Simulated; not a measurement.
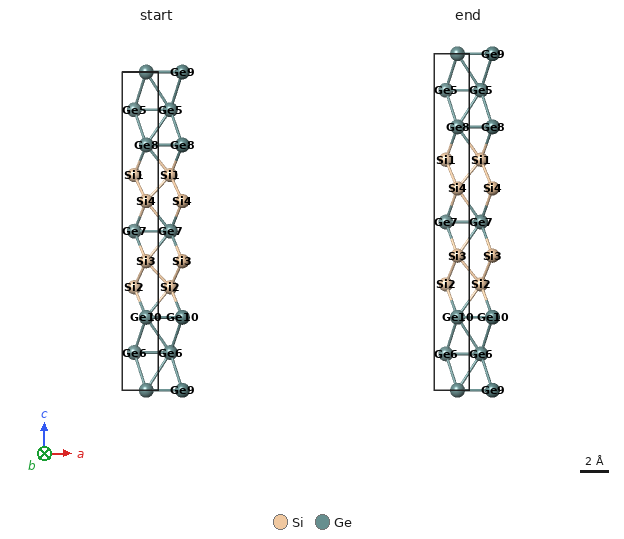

The structure of solid Si₂Ge₃ (a generated structure, set up in P-6m2) before (left) and after (right) a relaxation, at one scale.

The picture is a ball-and-stick view of the cell of the calculation, repeated 2 × 1 × 1 with one cell outlined, seen along the b axis.

The calculation used an electronic-structure code, DFT PBE, scalar-relativistic, plane waves, PAW. Settings: plane-wave cutoff 420 eV; k-point mesh 12 × 12 × 2; occupations gaussian; smearing width 0.1 eV; no spin polarisation; cell and atoms relaxed; force threshold 0.01 eV/Å; at most 80 steps.

Q: Summarise the run.

A: After 8 accepted moves (12 points after the start) the energy has fallen by 23.1 meV per atom. The largest force component goes from 0.23 to 0.0032 eV/Å. Pressure: 0.81 GPa at the start and 0.00 GPa at the end. The line search rejected the trial steps at points 3, 8 of the run, counted from 0. At 2 points the geometry stayed and the basis and grid were re-selected for the new cell (energy shift of 0.1 meV per atom at most each time). The largest moves relative to the cell, 0.29 Å, are those of Ge8 and Ge10. Ge10 goes along −c. Largest moves by element: Ge 0.29 Å, Si 0.21 Å. Cell: a = b 2.992 → 2.898 Å (−3.1 %), c 22.825 → 24.133 Å (+5.7 %). Volume −0.8 %. Some distances before and after: Si3–Ge7 2.762 → 2.935 Å, Si1–Ge8 2.764 → 2.890 Å, Ge5–Ge9 3.213 → 3.102 Å, Si1–Si4 2.544 → 2.651 Å. Bond angles that change, for instance: Si4–Si1–Ge8 98.6° → 105.5°, Si4–Si1–Si4 72.0° → 66.2°, Ge8–Si1–Ge8 65.5° → 60.2°. The space group stays P-6m2 (No. 187). Cost: 9.3 min on 1 thread of Intel(R) Xeon(R) Processor @ 2.70GHz, with other jobs on the host, peak memory 0.61 GiB.
